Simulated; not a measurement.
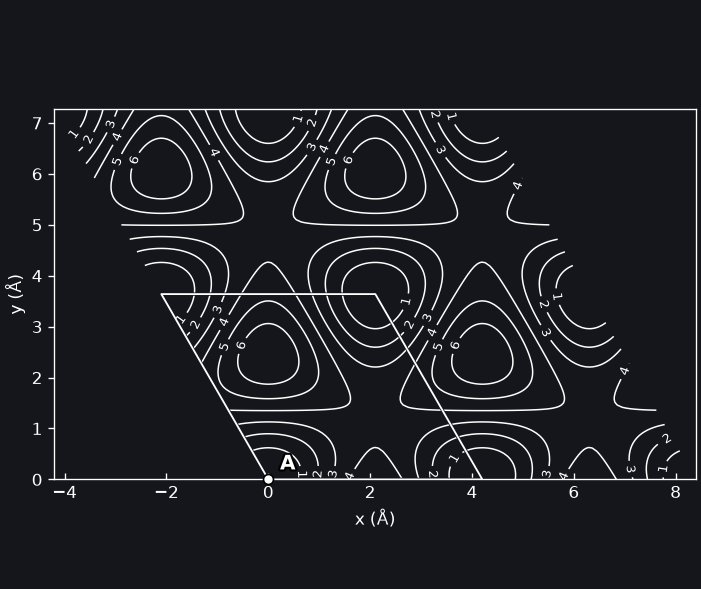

A bilayer of two InP sheets of the honeycomb type, the upper one turned by 180 degrees about the normal (4 atoms in the cell). The upper layer of a bilayer is slid over the lower one; relaxed at each slide: nothing; the origin of the map has P4 above In1; the distance between the facing planes is held at 3.81 Å. Places are given modulo a cell vector. The map is drawn in real space over the plane of the slide. The scan uses a 9 × 9 grid; 19 points were computed and 62 follow by symmetry. All energies are given in meV/Å² relative to the lowest grid point. At a held distance the lowest stacking need not be the one that binds best once the distance relaxes. These are results of an electronic-structure code, DFT PBE+D3(BJ), scalar-relativistic, plane waves, PAW, not measurements. Settings: cutoff 420 eV, k-mesh 9×9×1, gaussian smearing 0.05 eV, no spin polarisation.

Drawn: contour lines labelled in meV/Å², the outline of one cell of the 2 × 2 shown, the point A. Between grid points the surface is interpolated.

Find the lowest pass out of the well at A.

Answer. The easiest path leads from the well at (0/9, 0/9) of the cell vectors to its copy one period on. Its highest point lies about 3.9 meV/Å² above the bottom of the first well on the interpolated surface, at about (0.63, 0.37) of the cell vectors. This is the barrier on the constrained surface; relaxing the other coordinates would change it.

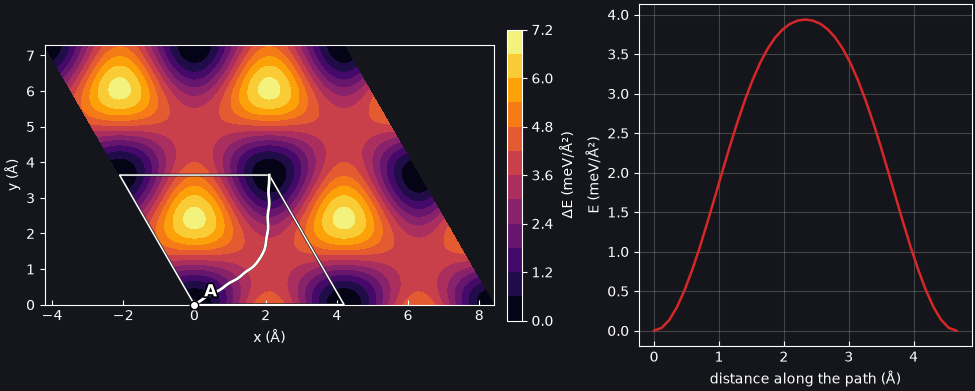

Drawn: filled contours, a line along the lowest path, the outline of one cell of the 2 × 2 shown, the energy along the path at the right. Between grid points the surface is interpolated.

Timing: the run behind this (4 atoms in its input) took 6.9 min of wall time on one thread of Intel Xeon Platinum 8259CL (Skylake/Cascade Lake). The command was `dft run input.yaml --threads 1 --pin off --max-ram 3072MiB --backend cpu --events-out ev --progress --plain --runs-dir out`. The host was shared, so the time is rough. The program was a development build.
